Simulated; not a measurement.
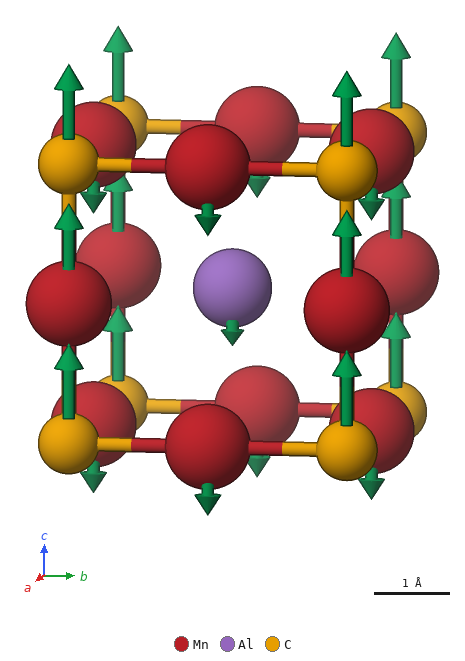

One vibrational mode of solid Mn$_{3}$AlC (a generated structure) at the zone centre. The green arrows give the relative displacements of the atoms. A ball-and-stick model of the cell of the calculation, seen slightly off an axis. Only the shorter bonds are drawn.

All numbers below come from DFT PBE, scalar-relativistic, plane waves, PAW.

Input
```yaml
crystal:
  lattice:
    - [3.7990524793, 0.0, 0.0]
    - [0.0, 3.7990524793, 0.0]
    - [0.0, 0.0, 3.7990524793]
  atoms:
    - { symbol: Mn, position: [0.0, 0.5, 0.0], spin: 1.28 }
    - { symbol: Mn, position: [0.5, 0.0, 0.0], spin: 1.28 }
    - { symbol: Mn, position: [0.0, 0.0, 0.5], spin: 1.28 }
    - { symbol: Al, position: [0.5, 0.5, 0.5] }
    - { symbol: C, position: [0.0, 0.0, 0.0] }
basis:
  ecutwfc: 420
kpoints:
  mp_grid: { grid: [10, 10, 10] }
hamiltonian:
  xc: pbe
scf:
  occupations: { method: gaussian, width: 0.2 }
output:
  eigenvalues: true
  populations: true
magnetization:
  spin_polarized: true
phonons:
  method: dfpt
  eigenvectors: true
```

Run as
```bash
dft run input.yaml --threads 1 --pin off --max-ram 2560MiB --backend cpu --events-out ev --progress --plain --runs-dir out
```

The frequencies depend somewhat on the k-mesh and the smearing.

**Give the symmetry, activity and frequency of this mode.**

This is the T₁u mode (triply degenerate; one member of the set is drawn) at 210 cm⁻¹, optical level 2 of 4, counted from below, infrared-active by symmetry. All motion is along c; it mainly bends the Al–Mn, C–Mn bonds; the kinetic energy is shared as Mn 81 %, C 15 %, Al 4 %. In this calculation the crystal has no gap, so free carriers would screen its infrared response.

The PBE phonon run behind this took 16 min of wall time on one thread of Intel Xeon at 2.5 GHz (Skylake/Cascade Lake), with a peak memory of 1.9 GiB. The host was shared, so the time is rough. The program was a development build.
